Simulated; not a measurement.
## Two runs on TlBr

System: TlBr (Pm-3m, 2 atoms in the cell).
Method of run A: DFT, PBE, all-electron PAW with datasets made for the crystal, scalar-relativistic, no spin polarisation.

Its volume is 0.40 times that of the source entry. Text and figures count atoms from 1; the logs count them from 0 in places.

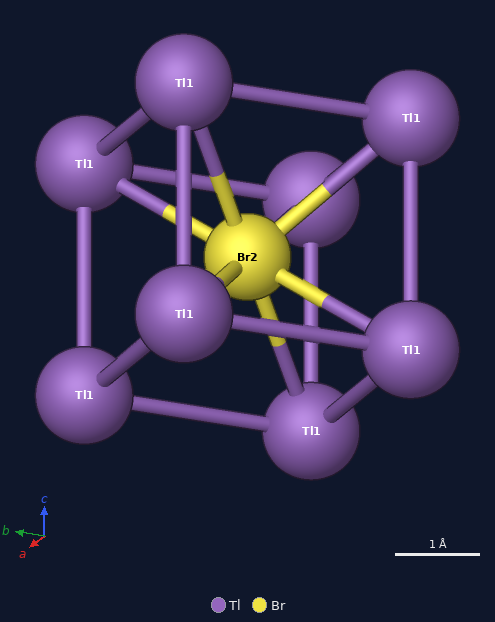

**Figure 1.** The structure as given in the input (ball-and-stick view of the cell of the calculation, seen at an oblique angle; atoms are numbered from 1 in the order of the input). Near neighbours in the crystal (not all of them lie inside the picture): Tl has 8 Br at 2.59 Å and 6 Tl at 2.99 Å; Br has 8 Tl at 2.59 Å.

Input, run A:
```yaml
crystal:
  lattice:
    - [2.9854158124, 0.0, 0.0]
    - [0.0, 2.9854158124, 0.0]
    - [0.0, 0.0, 2.9854158124]
  atoms:
    - { symbol: Tl, position: [0.0, 0.0, 0.0] }
    - { symbol: Br, position: [0.5, 0.5, 0.5] }
kpoints:
  mp_grid: { grid: [12, 12, 12] }
scf:
  occupations: { method: fermi_dirac, width: 0.08 }
hamiltonian:
  xc: pbe
  pseudopotentials: { kind: all_electron, datasets: crystal }
output:
  forces: true
  stress: true
  eigenvalues: true
```

Launched with:
```bash
dft run input.yaml --threads 1 --pin off --max-ram 2048MiB --backend cpu --events-out ev --progress --plain --runs-dir out
```

Hardware: 1 thread of Arm Neoverse V1, 24 GiB of memory available, shared host.

Output, shortened to warnings, some set-up lines, iterations and results (run A):
```
Basis set: ecut = 320 eV, 341 PW (Γ), exchange–correlation on 36×36×36 points (8 copies of the dense FFT grid, shifted against one another)
Symmetry: 48 space group operations
k-points: 84 of 1728
Initial density: superposition of atomic densities (neutral atoms: chi_scale 0, normalization atom)
[...]
SCF iter   1: F=—  HF=-621694.245340 eV  |F-HF|=—  |Δ(HF+E_count)|=         —  Δρ=2.82e-2  dr2=2.92e-1  ethr=1.47e-3  ⟨swp⟩=3.5  Hψ=6796  notcnv=0
SCF iter   2: F=—  HF=-621694.161635 eV  |F-HF|=—  |Δ(HF+E_count)|=   8.37e-2  Δρ=1.76e-2  dr2=1.19e-1  ethr=1.46e-3  ⟨swp⟩=2.0  Hψ=2354  notcnv=0
SCF iter   3: F=—  HF=-621694.103603 eV  |F-HF|=—  |Δ(HF+E_count)|=   5.80e-2  Δρ=5.00e-3  dr2=8.06e-3  ethr=3.75e-5  ⟨swp⟩=2.0  Hψ=5601  notcnv=0  defer=1
SCF iter   4: F=—  HF=-621694.100734 eV  |F-HF|=—  |Δ(HF+E_count)|=   2.87e-3  Δρ=1.00e-3  dr2=3.88e-4  ethr=3.75e-5  ⟨swp⟩=3.0  Hψ=2941  notcnv=0
SCF iter   5: F=—  HF=-621694.101166 eV  |F-HF|=—  |Δ(HF+E_count)|=   4.31e-4  Δρ=6.32e-4  dr2=8.62e-5  ethr=1.94e-6  ⟨swp⟩=3.0  Hψ=3369  notcnv=0
SCF iter   6: F=—  HF=-621694.101198 eV  |F-HF|=—  |Δ(HF+E_count)|=   3.22e-5  Δρ=2.38e-4  dr2=1.67e-5  ethr=4.31e-7  ⟨swp⟩=3.0  Hψ=2227  notcnv=0  defer=1
SCF iter   7: F=—  HF=-621694.101175 eV  |F-HF|=—  |Δ(HF+E_count)|=   2.27e-5  Δρ=3.32e-5  dr2=2.23e-7  ethr=8.33e-8  ⟨swp⟩=3.0  Hψ=2434  notcnv=0
SCF iter   8: F=-621694.101175 eV  HF=-621694.101175 eV  |F-HF|=3.73e-8  |Δ(HF+E_count)|=   1.49e-7  Δρ=1.01e-5  dr2=2.75e-8  ethr=1.11e-9  ⟨swp⟩=3.1  Hψ=2871  notcnv=0  …
SCF 1 converged in 8 iterations: F = -621694.101174 eV  dr2 = 2.75e-8
  Residual-converged pass: ⟨swp⟩=3.3  Hψ=2260  notcnv=0  max |occ|·‖R‖ = 5.3e-6 eV (tolerance 5.3e-6 eV)  dr2=2.99e-8  dr2_onsite=3.64e-8  max |Δocc| = 5.6e-10
SCF converged after 8 iterations
Free energy (F): -621694.101174 eV
Harris-Foulkes:  -621694.101174 eV  (|F-HF|=3.73e-8)
Internal energy: -621694.089712 eV  (E = F + TS)
E sigma→0 (E₀):  -621694.095443 eV
Entropy (-TS):   -0.011462 eV (-5.731 meV/atom)
Past the cutoff: the bands carry plane waves up to 1.75 times it, of which those up to 1.5 times it add -0.000115 eV an atom, each by itself; the spheres take 0.000104 eV an atom off the energy for waves past 1.75 times it
By the cutoff:   a pressure is off by up to 0.006 GPa (1.2 times the spheres' own share and the shells' term, over an atom's volume, and 0.004 GPa: a bound that held against runs at twice the plane waves)
Past the cutoffs: a stress includes 0.0037 GPa for waves and charges beyond them, in addition to the slope of what the spheres take
In the spheres:  the bands' charges fall short by 2.1e-7 e at most (sound up to 1e-3), those of shells solved beside the bands by 3.7e-8 e (sound up to 5e-4)
Fermi energy:    30.847005 eV
--- Per-component energies (eV) ---
  E_band       = 386.802311
  E_kinetic    = 367.473690
  E_local      = -2597.173401  (includes V_loc(G=0)·N_el)
  E_nonlocal   = 238.854277
  E_hartree    = 1489.153273
  E_xc         = -202.763091
  E_vxc        = -247.642524  (∫ρ·V_xc dr)
  E_paw        = -629273.402876  (= ΣΔE_a)
  E_vpaw       = -15012.777891  (= ΣTr[D̂ρ^β])
  E_ewald      = -6375.982623
  E_smearing   = -0.011462  (= −TS)
  E_closure    = 14659.751040  (closes the sum)
  Σ components = -621694.101174   (vs F -621694.101174, Δ=0.00e0)
  The terms above E_closure are by the made datasets' own strengths, without shells solved beside the bands.
--- Forces (eV/Å), atoms counted from 1 ---
  atom   1  Tl    -0.00000000     0.00000000    -0.00000000
  atom   2  Br     0.00000000    -0.00000000    -0.00000000
  max |Σ_I F_I| component: 3.09e-30 eV/Å
--- Stress (GPa, compression-positive) ---
      174.239789       0.000000       0.000000
        0.000000     174.239789      -0.000000
        0.000000      -0.000000     174.239789
  P = ⅓ Tr σ = 174.2398 GPa (1742.398 kbar)
  It holds what live shells' own plane waves past their cutoff add
  guard bands above this table: 0 of the run's 14 bands, where the rule asks 2: the bands that hold charge and the lowest empty level above them stay in the table. A level can be missing at the table's top as with no guard band: raise scf.n_extra_bands
```

The input of run B differs as follows (lines with − go, lines with + come):
```diff
-  pseudopotentials: { kind: all_electron, datasets: crystal }
+  pseudopotentials: { kind: paw }
+basis:
+  ecutwfc: 800
```

Predict how the results change.

The total energies belong to different models, so their difference says nothing on which is more stable or more accurate. The pressure goes from 174.24 to 174.63 GPa. The SCF takes 6 iterations against 8. The plane waves at Γ go from 341 to 1357. On the same kind of shared host run B took about 0.29 times as long.

Output, shortened to warnings, some set-up lines, iterations and results (run B):
```
Basis set: ecut = 800 eV, 1357 PW (Γ), exchange–correlation on 60×60×60 points (8 copies of the dense FFT grid, shifted against one another)
Symmetry: 48 space group operations
k-points: 84 of 1728
Initial density: superposition of atomic densities (neutral atoms: chi_scale 0, normalization atom), corrected by the library's trained network
[...]
SCF iter   1: F=—  HF=-14220.048812 eV  |F-HF|=—  |Δ(HF+E_count)|=         —  Δρ=3.28e-3  dr2=1.12e-3  ethr=1.77e-3  ⟨swp⟩=6.4  Hψ=7388  notcnv=0
SCF iter   2: F=—  HF=-14220.049616 eV  |F-HF|=—  |Δ(HF+E_count)|=   8.04e-4  Δρ=1.99e-3  dr2=4.17e-4  ethr=5.59e-6  ⟨swp⟩=3.1  Hψ=3096  notcnv=0
SCF iter   3: F=—  HF=-14220.049889 eV  |F-HF|=—  |Δ(HF+E_count)|=   2.73e-4  Δρ=1.82e-4  dr2=5.64e-6  ethr=2.08e-6  ⟨swp⟩=2.4  Hψ=1894  notcnv=0
SCF iter   4: F=—  HF=-14220.049894 eV  |F-HF|=—  |Δ(HF+E_count)|=   4.92e-6  Δρ=6.81e-5  dr2=1.06e-6  ethr=2.82e-8  ⟨swp⟩=2.7  Hψ=2142  notcnv=0
SCF iter   5: F=-14220.049893 eV  HF=-14220.049893 eV  |F-HF|=6.61e-8  |Δ(HF+E_count)|=   4.07e-7  Δρ=1.71e-5  dr2=8.53e-8  ethr=5.28e-9  ⟨swp⟩=2.2  Hψ=1966  notcnv=0
SCF iter   6: F=-14220.049893 eV  HF=-14220.049893 eV  |F-HF|=2.69e-9  |Δ(HF+E_count)|=   3.84e-8  Δρ=4.15e-6  dr2=3.10e-9  ethr=4.27e-10  ⟨swp⟩=4.9  Hψ=6662  notcnv=0
SCF 1 converged in 6 iterations: F = -14220.049893 eV  dr2 = 3.10e-9
SCF converged after 6 iterations
Free energy (F): -14220.049893 eV
Harris-Foulkes:  -14220.049893 eV  (|F-HF|=2.69e-9)
Internal energy: -14220.038387 eV  (E = F + TS)
E sigma→0 (E₀):  -14220.044140 eV
Entropy (-TS):   -0.011506 eV (-5.753 meV/atom)
Fermi energy:    22.872986 eV
--- Per-component energies (eV) ---
  E_band       = 227.404248
  E_kinetic    = 502.502060
  E_local      = -583.806192  (includes V_loc(G=0)·N_el)
  E_nonlocal   = 394.693234
  E_hartree    = 231.790047
  E_xc         = -509.463100
  E_vxc        = -264.577605  (∫ρ·V_xc dr)
  E_paw        = -12412.077090  (= ΣΔE_a)
  E_vpaw       = -284.988837  (= ΣTr[D̂ρ^β])
  E_aug_tail   = 0.000002  (compensation charges beyond the density's cutoff)
  E_ewald      = -1843.677347
  E_smearing   = -0.011506  (= −TS)
  E_closure    = 0.000000  (closes the sum)
  Σ components = -14220.049893   (vs F -14220.049893, Δ=0.00e0)
--- Forces (eV/Å), atoms counted from 1 ---
  atom   1  Tl    -0.00000000    -0.00000000     0.00000000
  atom   2  Br     0.00000000     0.00000000     0.00000000
  max |Σ_I F_I| component: 1.97e-31 eV/Å
--- Stress (GPa, compression-positive) ---
      174.630586       0.000000       0.000000
       -0.000000     174.630586       0.000000
       -0.000000       0.000000     174.630586
  P = ⅓ Tr σ = 174.6306 GPa (1746.306 kbar)
```

The two runs side by side:

```csv
quantity,run A,run B
outcome,converged,converged
free energy per atom (eV),−310847.0506,−7110.0249
"energy per atom, smearing taken to zero (eV)",−310847.0477,−7110.0221
pressure (GPa),174.24,174.63
largest force (eV/Å),0.000,0.000
SCF iterations,8,6
irreducible k-points,84,84
plane waves at Γ,341,1357
wall time (shared host),16 s,4.7 s
```

For both runs: Spin–orbit coupling is left out, which matters for Tl. For run A: Warnings: some printed levels are not accurate. The cell is under a pressure of 174 GPa at this level, so it is not at its volume of zero pressure. For run B: The cell is under a pressure of 175 GPa at this level, so it is not at its volume of zero pressure.
